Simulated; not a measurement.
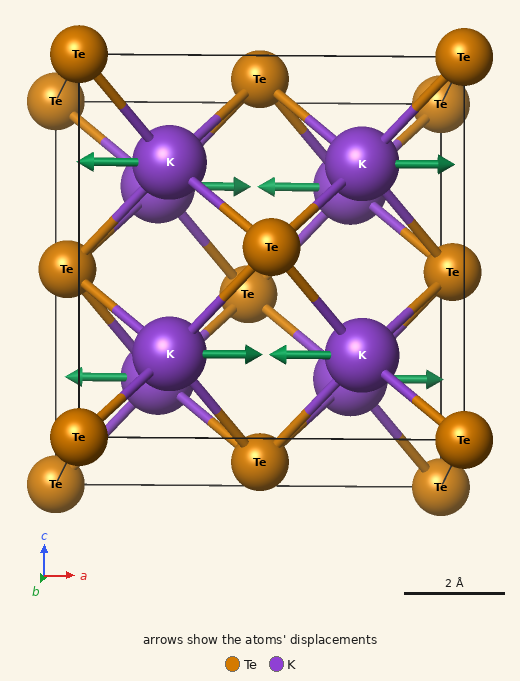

Normal modes of a crystal of K₂Te (a generated structure) at a fixed volume, space group Fm-3m (No. 225), at the zone centre. The optical levels lie at 131 (×3), 132 (×3) cm⁻¹. One mode is drawn. The green arrows are the displacements of the atoms (eigenvector over the root of the mass), of arbitrary overall length and sign. A ball-and-stick model of the conventional cell (4 times the calculation's cell), seen from a free direction. Lengths and directions refer to the drawn axes.

Theory: DFT LDA, scalar-relativistic, plane waves, PAW. Settings: plane-wave cutoff 420 eV; k-point mesh 6 × 6 × 6; occupations fixed; no spin polarisation.

Frequencies are those without the non-analytic (LO–TO) term.

Q: To which level does it belong?

A: The level at 131 cm⁻¹. This is the T₂g mode (triply degenerate; one member of the set is drawn), the lowest optical level, Raman-active by symmetry. The Te atoms stay at rest; atoms of one kind move against one another, with no net shift of their sublattice.

The LDA phonon run behind this took 3 min on one thread (processor not recorded). Launch command: `dft run input.yaml --threads 1 --pin off --max-ram 1228MiB --backend cpu --events-out ev --progress --plain --runs-dir out`. The program was a development build.
